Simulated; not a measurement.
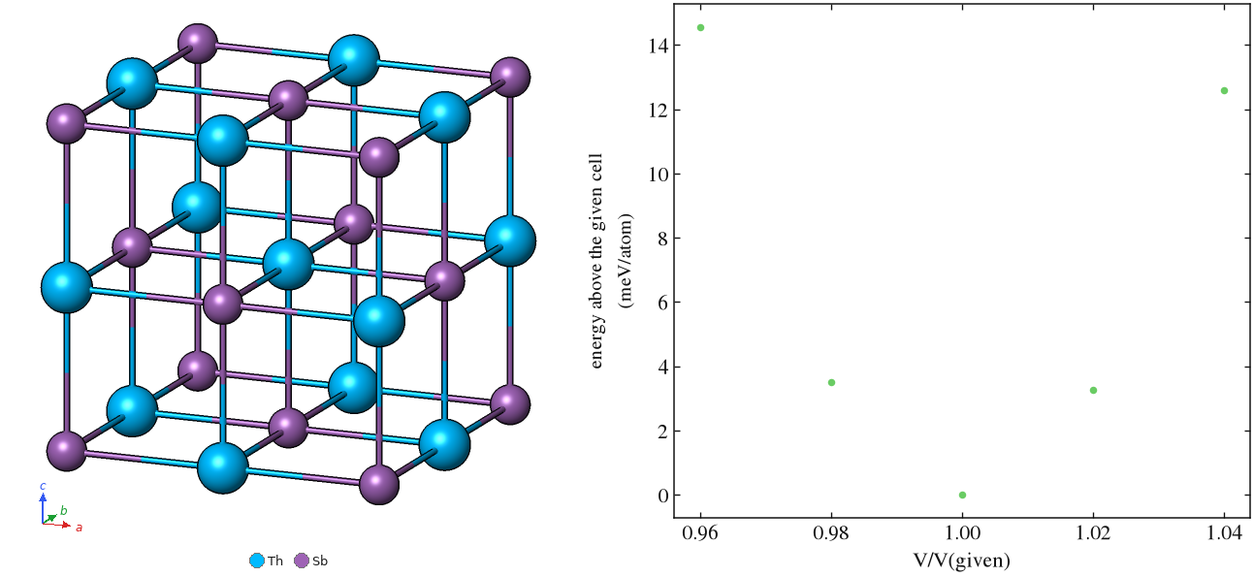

The figure shows the energy above the given cell against V/V(given) for ThSb, space group Fm-3m (No. 225) (cell built by us, not taken from a database). The conventional cell is drawn beside the plot.

Starting cell:
```yaml
crystal:
  lattice:
    - [0.00000, 3.15160, 3.15160]
    - [3.15160, 0.00000, 3.15160]
    - [3.15160, 3.15160, 0.00000]
  atoms:
    - { symbol: Th, position: [0.50000, 0.50000, 0.50000] }
    - { symbol: Sb, position: [0.00000, 0.00000, 0.00000] }
```

Computed with an electronic-structure code: plane-wave density functional theory, PAW datasets, Gaussian smearing 0.05 eV: equation of state, the given zero-pressure cell scaled in volume with shape and atoms relaxed (as far as symmetry leaves them free). Level: PBE with D4, no spin polarisation. The state reached is without moments.

- exact exchange fraction: 0
- fraction rule: fixed
- exchange screening: 0 1/Å
- wave cutoff: 420 eV
- k mesh: 6×6×6

V(given) is 31.30 Å³/atom.

From this curve and the settings, what does the calculation give for the pressure at the same points?

The pressure falls from 3.86 GPa at V/V(given) 0.96 to −3.11 GPa at 1.04, and changes sign near 1.00.

```json
{"V/V(given)": "0.96", "pressure (GPa)": "3.86"}
{"V/V(given)": "0.98", "pressure (GPa)": "1.83"}
{"V/V(given)": "1.00", "pressure (GPa)": "0.00"}
{"V/V(given)": "1.02", "pressure (GPa)": "-1.64"}
{"V/V(given)": "1.04", "pressure (GPa)": "-3.11"}
```

Note: no spin-orbit coupling, which matters for these elements.

Cost: 5 of the runs behind this (inputs of 2 atoms) took 0.47 to 0.63 s of wall time each (median 0.51 s), on 4 threads of Arm Neoverse V2. Launch command: `dft run input.yaml --threads 4 --pin off --max-ram 6144MiB --backend cpu --events-out ev --progress --plain --runs-dir out`. The hosts were shared, and the program was a development build.
